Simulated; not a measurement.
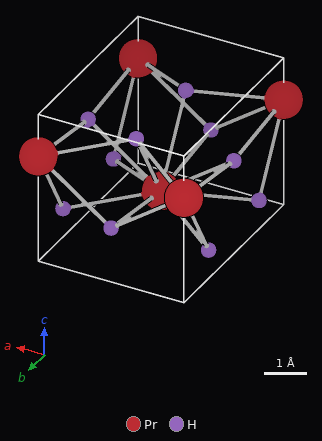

Normal modes of a crystal of PrH₃ (a generated structure), space group Pmmn (No. 59), at the zone centre. The picture is a ball-and-stick view of the cell of the calculation, seen from a free direction.

Theory: DFT PBE, scalar-relativistic, plane waves, PAW; 4f electrons in the core of a trivalent norm-conserving potential. Set-up: plane-wave cutoff 660 eV; k-point mesh 8 × 6 × 8; occupations fixed; no spin polarisation.

Frequencies are those without the non-analytic (LO–TO) term.

List the optical modes.

The calculation's cell holds 8 atoms, so there are 21 optical modes, in 21 levels. The optical modes span 3B₂g + 4A_g + 4B₃g + 2B₃u + 3B₂u + 3B₁u + A_u + B₁g. No level is unstable.

| level | symmetry | frequency (cm⁻¹) | activity |
| --- | --- | --- | --- |
| 1 | B₂g | 114 | Raman-active |
| 2 | A_g | 120 | Raman-active |
| 3 | B₃g | 145 | Raman-active |
| 4 | B₃u | 441 | infrared-active |
| 5 | B₂u | 501 | infrared-active |
| 6 | B₁u | 502 | infrared-active |
| 7 | B₃g | 555 | Raman-active |
| 8 | B₂g | 638 | Raman-active |
| 9 | A_g | 673 | Raman-active |
| 10 | B₂u | 759 | infrared-active |
| 11 | B₃g | 785 | Raman-active |
| 12 | A_g | 828 | Raman-active |
| 13 | A_u | 906 | silent |
| 14 | B₁u | 919 | infrared-active |
| 15 | B₃u | 938 | infrared-active |
| 16 | B₂g | 944 | Raman-active |
| 17 | B₁g | 950 | Raman-active |
| 18 | B₂u | 1059 | infrared-active |
| 19 | A_g | 1074 | Raman-active |
| 20 | B₁u | 1097 | infrared-active |
| 21 | B₃g | 1115 | Raman-active |

The displacement patterns, 6 of the levels:

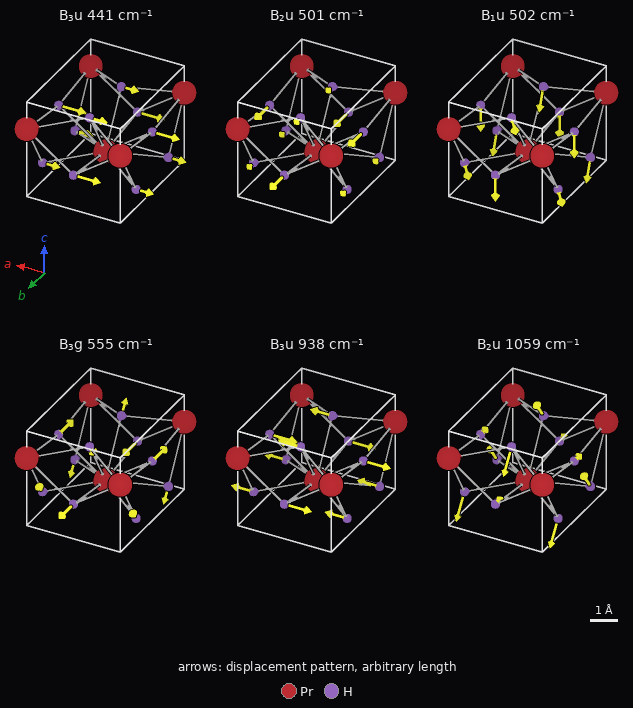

The PBE phonon run behind this took 31 min of wall time on one thread of Intel Xeon at 2.7 GHz, with a peak memory of 2.2 GiB. The command was `dft run input.yaml --threads 1 --pin off --max-ram 2560MiB --backend cpu --events-out ev --progress --plain --runs-dir out`. The host was shared, and the program was a development build.
